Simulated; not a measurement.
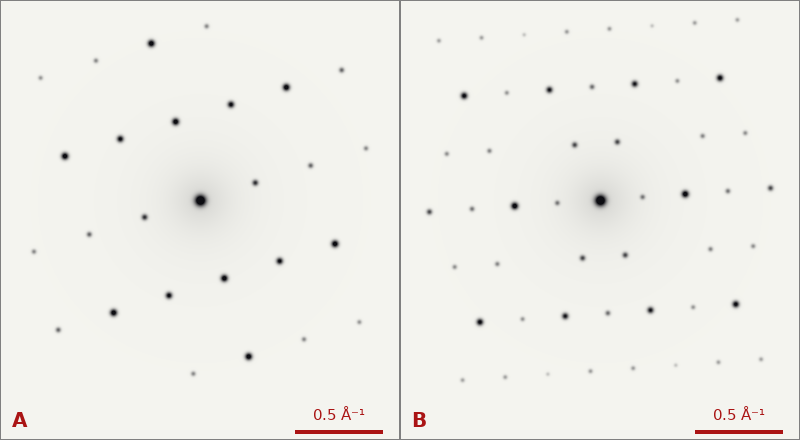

Kinematic electron diffraction patterns (300 kV, B = 0.5 Å², same scale, each along a low-index zone) of two structures of composition Cr3C, each relaxed at zero pressure with DFT PBE, scalar-relativistic, plane waves, PAW. The runs are not spin-polarised.

The structures (standard cells):
1. Pm-3n (No. 223), a = 4.244 Å, 8 atoms; generated start, possibly hypothetical
2. P6_3/mmc (No. 194), a = 4.698 Å, c = 4.049 Å (hexagonal axes), 8 atoms; generated start, possibly hypothetical

**Which pattern belongs to which structure, and along which zone?**

A is structure 1 along [110] or an equivalent direction: rectangular net of 1 -1 0 at d = 3.00 Å and 0 0 2 at d = 2.12 Å, 90.0° apart (some points of this net are extinct or too weak to see). B is structure 2 along [101] or an equivalent direction: centred rectangular net of 0 1 0 at d = 4.07 Å and 1 0 -1 at d = 2.87 Å, 69.3° apart (some points of this net are extinct or too weak to see).

**Which structure lies lowest at this level of theory, and by how much?**

Structure 1 (Pm-3n, 9.55 Å³ an atom) is the lowest of these; structure 2 (P6_3/mmc, 9.67 Å³ an atom) lies about 120 meV an atom higher. These are static energies at 0 K; other structures, not shown, may lie lower still.

Of two timed runs behind this (PBE cell relaxation; inputs of 8 atoms), the shorter took 35 s of wall time and the longer 97 s, on one thread of Intel Xeon 6975P-C (Granite Rapids). Launch command: `dft run input.yaml --threads 1 --pin off --max-ram 2560MiB --backend cpu --events-out ev --progress --plain --runs-dir out`. The hosts were shared, and the program was a development build.
